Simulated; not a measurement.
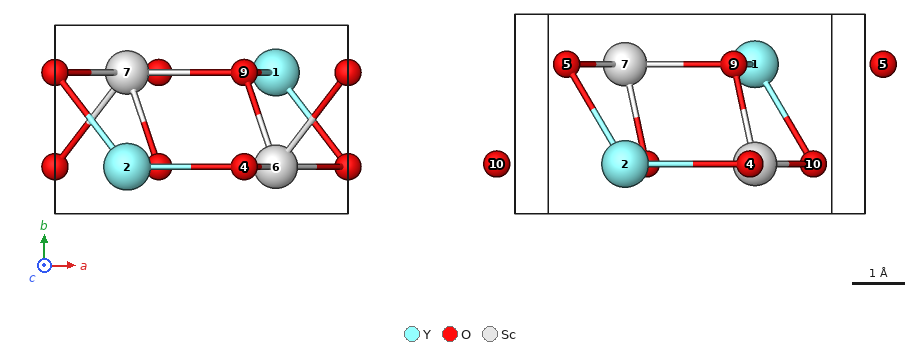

Two geometries of a crystal of YScO$_{3}$ (built on the A-type host type), drawn at one scale. One is the start of a relaxation, the other its converged end. The picture is a ball-and-stick view of the cell of the calculation, seen along the c axis.

Method: DFT, PBE, plane waves, PAW. (plane-wave cutoff 420 eV; k-point mesh 4 × 6 × 4; occupations fermi dirac; smearing width 0.02 eV; no spin polarisation; cell and atoms relaxed; force threshold 0.005 eV/Å)

Which one is relaxed?

The right one is the relaxed one. The energy falls by 1.024 eV per cell of the calculation in 27 accepted moves (34 points after the start). Largest force component: 1.5 eV/Å at the start, 0.0012 eV/Å at the end. The pressure goes from −6.90 to 0.00 GPa. The line search rejected the trial steps at points 9, 11, 13 of the run, counted from 0. At 4 points the geometry stayed and the basis and grid were re-selected for the new cell (energy shift of 71.1 meV per cell of the calculation at most each time). The largest moves relative to the cell, 0.60 Å, are those of O atoms. Largest moves by element: O 0.60 Å, Sc 0.52 Å, Y 0.23 Å. The drawn cell changes as follows: a 5.662 → 6.145 Å (+8.5 %), b 3.641 → 3.854 Å (+5.8 %), c 6.307 → 5.958 Å (−5.5 %), β 90.0° → 78.3°; the volume changes by +6.3 %. Near-neighbour distances that change, for instance: Sc–Y 3.492 → 4.615 Å, O–Sc 2.523 → 3.635 Å, O–Sc 2.523 → 2.092 Å, Sc–Sc 3.561 → 3.206 Å. Bonds break, among them: O–Sc (2.52 → 3.63 Å). Bond angles that change, for instance: O–Sc–O 112.5° → 142.3°, Sc–O–Sc 112.5° → 142.3°, Y–O–Sc 180.0° → 157.6°. The space group stays P2_1/m (No. 11). Cost: 2.1 min on 4 threads of Arm Neoverse V2, with other jobs on the host, peak memory 0.61 GiB.
